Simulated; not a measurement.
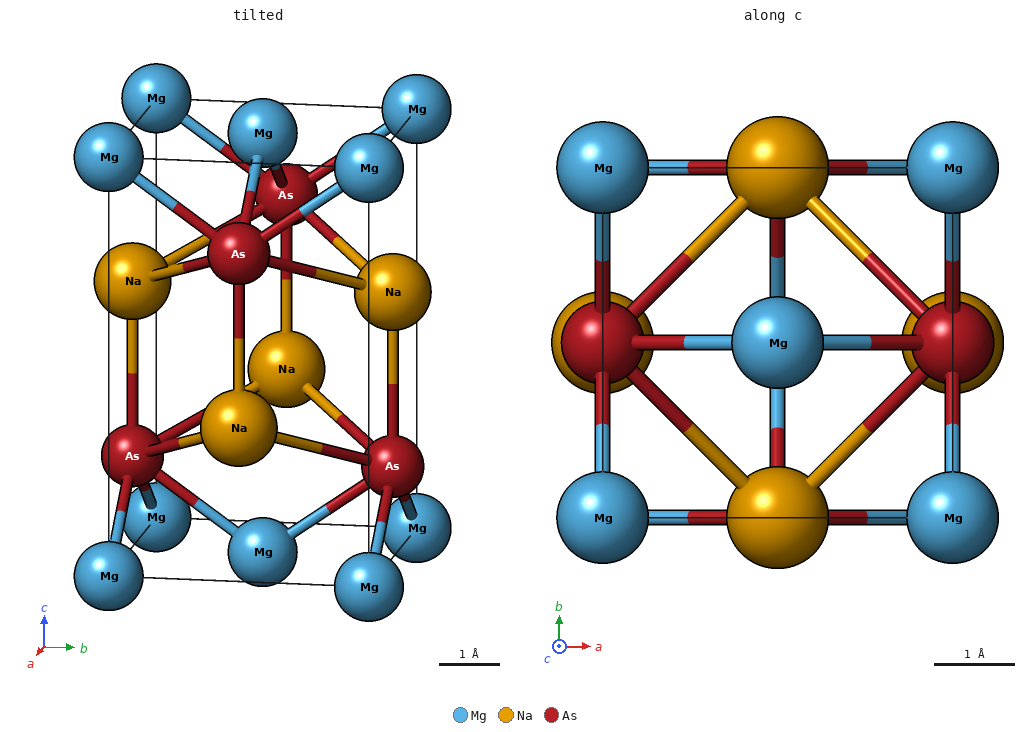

A ball-and-stick picture of a crystal structure, seen slightly off an axis and along the c axis. The wireframe shows the conventional unit cell. Cell: a = 4.42 Å, b = 4.42 Å, c = 7.19 Å, α = 90.00°, β = 90.00°, γ = 90.00°.

The starting point was a generated cell, made by putting these elements into a known structure type (the compound may or may not exist in this form). Cell shown after relaxation with DFT, PAW plane waves, PBE.

Q: What can be read from this drawing?

A: Formula: NaMgAs. The lattice is primitive tetragonal and the space group P4/nmm (No. 129). It belongs to the family called PbFCl type. The cell comprises 2 formula units: 2 Na, 2 Mg, 2 As. Around each Mg lie four As in a tetrahedral arrangement at about 2.7 Å. Na bonds to five As at about 3.0 to 3.3 Å. Each As atom has five Na and four Mg (about 3.0 to 3.3 Å to Na, 2.7 Å to Mg) around it. With all bonds counted the structure is a three-dimensional framework. Leaving out the bonds to Na, what remains is MgAs layers parallel to (001).

Theory: DFT, PAW plane waves, PBE. Numerical settings: plane waves up to 420 eV, k-mesh 6×6×4, cold smearing of 0.016 eV, no spin polarisation.

Q: Is it conducting or gapped at this level?

A: A semiconductor at this level, with a gap of 0.95 eV on the k-mesh.

Q: List the Bader charges.

A: Na +0.81 e; Mg +1.50 e; As -2.31 e.

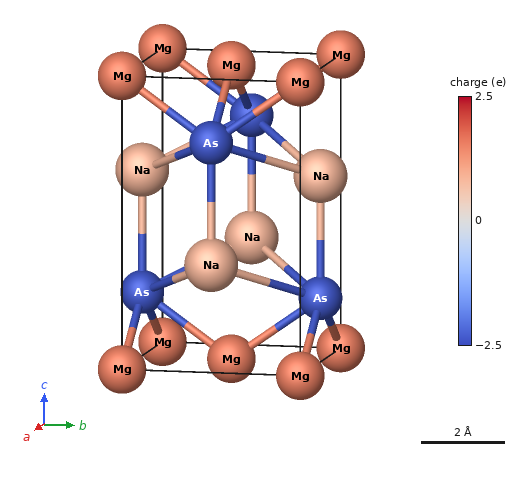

The atoms coloured by those charges. The run's cell of 6 atoms is drawn.

Q: Does the calculation find this structure at rest?

A: Yes. All forces vanish to within 0.01 eV/Å. The pressure is 0.0 GPa, close to zero.

Time and hardware: the run behind this (6 atoms in its input) needed 54 s of wall time on 2 threads of Arm Neoverse V1. Launch command: `dft run input.yaml --threads 2 --pin off --max-ram 3584MiB --backend cpu --events-out ev --progress --plain --runs-dir out`. The host was shared, so the time is rough. The program was a development build.
